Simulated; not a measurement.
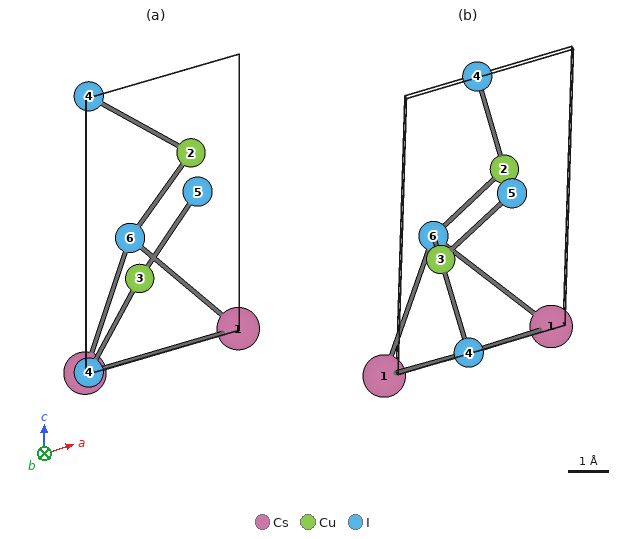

The structure of a crystal of CsCu₂I₃ (built on the NaPr2Se3-71 type type) before (left) and after (right) a relaxation, at one scale.

The picture is a ball-and-stick view of the cell of the calculation, reduced to other axes, seen along the b axis. Lengths and directions refer to the drawn axes.

Case: shaken.

Level of theory: DFT, PBEsol, plane waves, PAW. Set-up: plane-wave cutoff 420 eV; k-point mesh 6 × 6 × 6; occupations fermi dirac; smearing width 0.05 eV; no spin polarisation; cell and atoms relaxed; force threshold 0.01 eV/Å; at most 120 steps.

> Describe what moved and what it gained.

The atom that moves furthest relative to the cell is I4 (1.82 Å roughly along +a). By element the largest moves are I 1.82 Å, Cu 0.81 Å, Cs 0.36 Å. Cell: a 4.042 → 4.411 Å (+9.1 %), b 7.427 → 6.715 Å (−9.6 %), c 7.848 → 7.730 Å (−1.5 %), α 63.0° → 64.3°, β 75.4° → 73.4°, γ 89.6° → 90.0°. Volume −2.9 %. Near-neighbour distances that change, for instance: Cu2–I4 2.865 → 5.114 Å, Cu3–I4 2.880 → 5.115 Å, Cs1–I4 5.448 → 3.969 Å, Cs1–I4 (another image) 5.389 → 4.060 Å. New near contacts form: Cs1–I4 (5.45 → 3.97 Å), Cu2–I5 (3.73 → 2.56 Å), Cu3–I6 (3.76 → 2.56 Å). Near contacts open: Cu2–I4 (2.86 → 5.11 Å), Cu3–I4 (2.88 → 5.11 Å). Among the angles between lasting bonds that change: I4–Cu2–I6 174.6° → 107.4°, I4–Cu3–I5 174.0° → 107.4°, Cs1–I4–Cs1 177.0° → 113.3°. The space group (tolerance 0.01 Å) goes from P1 (No. 1) to Imm2 (No. 44). The energy falls by 1.507 eV per cell of the calculation in 16 accepted moves (18 points after the start). The largest force component goes from 0.28 to 0.0032 eV/Å. Pressure: −0.03 GPa at the start and 0.00 GPa at the end. The line search rejected the trial step at point 16 of the run, counted from 0. At 1 point the geometry stayed and the basis and grid were re-selected for the new cell (energy shift of 0.3 meV per cell of the calculation at most each time). The run took 23 min on 2 threads of Intel(R) Xeon(R) Processor @ 2.70GHz, on a shared host, peak memory 1.2 GiB.
